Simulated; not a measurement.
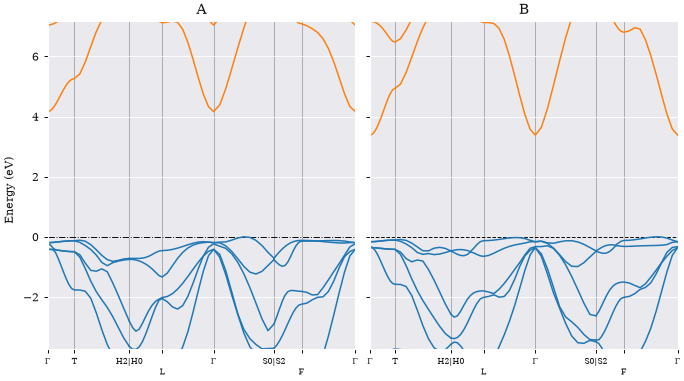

Band structures of two compounds with space group R-3m and 4 atoms in the cell that differ in one element, each in its own cell. Zero is the valence-band top, or the Fermi level for a metal. DFT, PBE, plane waves, PAW, no spin polarisation.

**Which panel is which compound? They are LiGaO₂ and NaGaO₂.**

A is LiGaO₂; B is NaGaO₂. Gaps along the path: LiGaO₂ 4.16 eV (indirect), at 8.8 Å³ per atom; NaGaO₂ 3.38 eV (indirect), at 10.2 Å³ per atom. Going from Li to the heavier Na narrows the gap by 0.78 eV.

LiGaO₂: the atoms aren't at rest in this cell (largest force 0.4 eV/Å), so the relaxed material can differ. NaGaO₂: the atoms aren't at rest in this cell (largest force 0.3 eV/Å), so the relaxed material can differ.

Timing: of two timed runs behind this (PBE band structure; inputs of 4 atoms), the shorter took 5.5 s of wall time and the longer 6.5 s, on 2 threads of Arm Neoverse N1. The hosts were shared, and the program was a development build.
